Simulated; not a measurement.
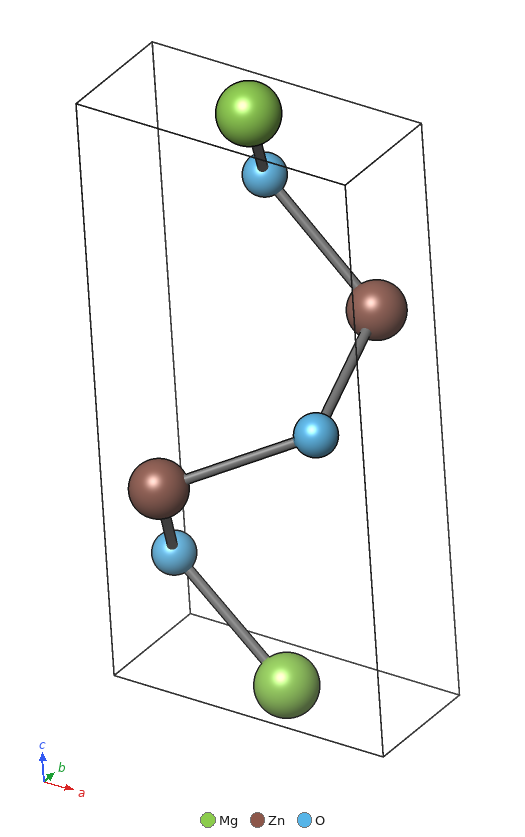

The figure gives a ball-and-stick picture of the atoms, viewed slightly off an axis. The wireframe shows the cell (the run's own, in a reduced setting).

```xyz
6
Lattice="0.0000 -3.2752 0.0000 3.2752 0.0000 0.0000 -1.6376 1.6376 6.8631" Properties=species:S:1:pos:R:3 pbc="T T T"
Mg    1.6376   -1.6376    0.0000
Zn    1.6376   -1.6376    4.5828
Zn    0.0000    0.0000    2.2803
O     1.6376    0.0000    5.7401
O     1.6376    0.0000    1.1229
O     0.0000   -1.6376    3.4315
```

All computed values are from the program, DFT PBE, scalar-relativistic, plane waves, PAW. Settings: a plane-wave cutoff of 420 eV, k-points about 0.23 Å⁻¹ apart, Gaussian smearing of 0.02 eV, no spin polarisation.

Question: What does a Bader analysis give?

Answer: Mg +1.71 e; Zn +1.19 e; O -1.44 to -1.21 e.

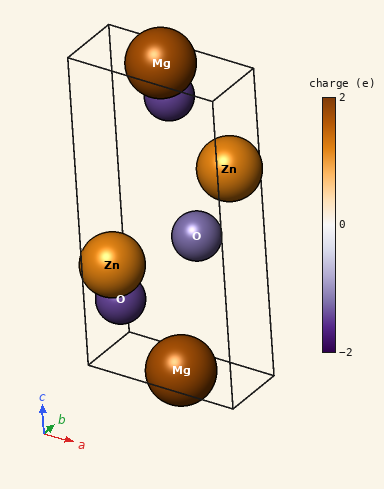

The atoms coloured by those charges.

It derives from a structure type filled with these elements by a generator (whether the compound takes this form wasn't checked). Earlier steps of the study, as a rule a relaxation of our own, may have changed the cell and positions, so they can lie some per cent off the listed ones. A calculation with the program used it as input.

Time and hardware: the PBE single point behind this (6 atoms in its input) took 7.2 min of wall time on one thread of Intel Xeon at 2.5 GHz (Skylake/Cascade Lake), with a peak memory of 1 GiB. Command: `dft run input.yaml --threads 1 --pin off --max-ram 2560MiB --backend cpu --events-out ev --progress --plain --runs-dir out`. The host was shared, and the program was a development build.
